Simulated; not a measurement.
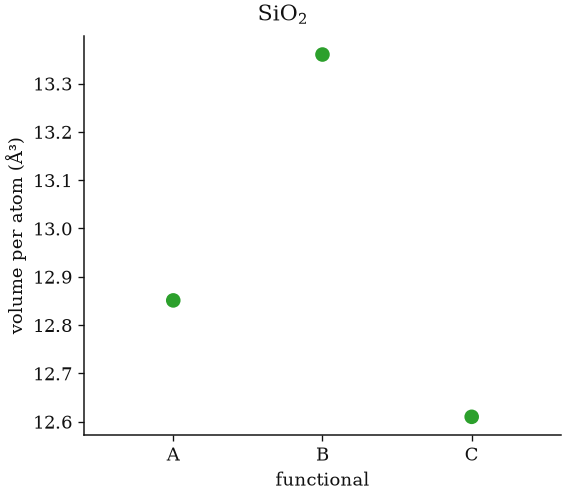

The figure shows the volume per atom by functional for SiO₂. The labels are replaced by letters. In alphabetical order the cases are: PBE; PBEsol; r2SCAN.

Calculation: relaxed lattice of one prototype by several density functionals, zero stress, symmetry kept, spin-unpolarised plane waves.

- prototype: quartz host
- atoms in cell: 9
- periodic directions: 3

Question: Which letter stands for which functional?

Answer: A: PBEsol (12.9 Å³); B: PBE (13.4 Å³); C: r2SCAN (12.6 Å³).

Time and hardware: 3 timed runs behind this (inputs of 9 atoms) took 25 to 36 s of wall time each, on 2 threads of AMD EPYC 7R13 (Zen 3). The machines were shared, and the program was a development build.
